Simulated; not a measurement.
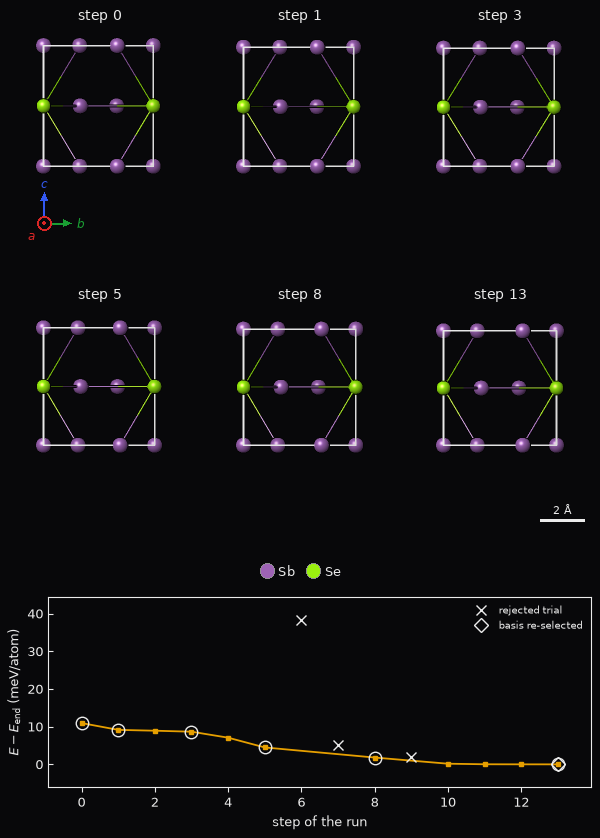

Frames of a relaxation of a crystal of Sb₅Se (a generated structure, set up in P-62m), marked on the history of the run. A ball-and-stick model of the cell of the calculation, seen along the a axis.

The calculation used DFT PBE, scalar-relativistic, plane waves, PAW.

Input file:
```yaml
crystal:
  lattice:
    - [5.77715189, 0.0, 0.0]
    - [-2.88857595, 5.0031603, 0.0]
    - [0.0, 0.0, 5.4982405]
  atoms:
    - { symbol: Sb, position: [0.33333333, 0.66666667, 0.5] }
    - { symbol: Sb, position: [0.0, 0.67079443, 0.0] }
    - { symbol: Sb, position: [0.67079443, 0.0, 0.0] }
    - { symbol: Sb, position: [0.32920557, 0.32920557, 0.0] }
    - { symbol: Sb, position: [0.66666667, 0.33333333, 0.5] }
    - { symbol: Se, position: [0.0, 0.0, 0.5] }
basis:
  ecutwfc: 420
kpoints:
  mp_grid: { grid: [6, 6, 8] }
hamiltonian:
  xc: pbe
scf:
  occupations: { method: gaussian, width: 0.1 }
output:
  forces: true
  stress: true
  eigenvalues: true
relax:
  adjacent_minimum: "off"
  f_tol: 0.01
  max_steps: 80
  cell: { stress_tol: 0.05 }
```

Run as
```bash
dft run input.yaml --threads 1 --pin off --max-ram 2560MiB --backend cpu --events-out ev --progress --plain --runs-dir out
```

Question: What happens along the run?

Answer: The largest moves relative to the cell, 0.18 Å, are those of Sb2, Sb3 and Sb4. Sb3 goes along +a. Se stays in place. Cell: a = b 5.777 → 5.947 Å (+2.9 %), c 5.498 → 5.212 Å (−5.2 %). Volume +0.5 %. Among the contacts that change: Sb2–Se6 3.343 → 3.157 Å, Sb1–Se6 3.335 → 3.434 Å. The space group stays P-62m (No. 189). Over 9 accepted moves (13 points after the start) the energy falls by 11.0 meV per atom. Largest force component: 0.033 eV/Å at the start, 0.0016 eV/Å at the end. Pressure: −0.30 GPa at the start and −0.02 GPa at the end. The line search rejected the trial steps at points 6, 7, 9 of the run, counted from 0. At 1 point the geometry stayed and the basis and grid were re-selected for the new cell (energy shift of less than 0.05 meV per atom at most each time). Energy changes below include the shifts from bases selected anew. From step 0 to 1: volume −0.8 %, energy −1.8 meV per atom. From step 1 to 3: volume +0.1 %, energy −0.5 meV per atom. From step 3 to 5: Sb atoms move most (0.10 Å), volume +0.3 %, energy −4.2 meV per atom. From step 5 to 8: Sb atoms move most (0.03 Å), volume +1.0 %, energy −2.7 meV per atom. From step 8 to 13: Sb atoms move most (0.03 Å), volume −0.2 %, energy −1.8 meV per atom.

The PBE cell relaxation behind this (6 atoms in its input) needed 4.8 min on one thread of Intel Xeon Platinum 8488C (Sapphire Rapids), with a peak memory of 0.62 GiB. The host was shared with other jobs. The program was a development build.
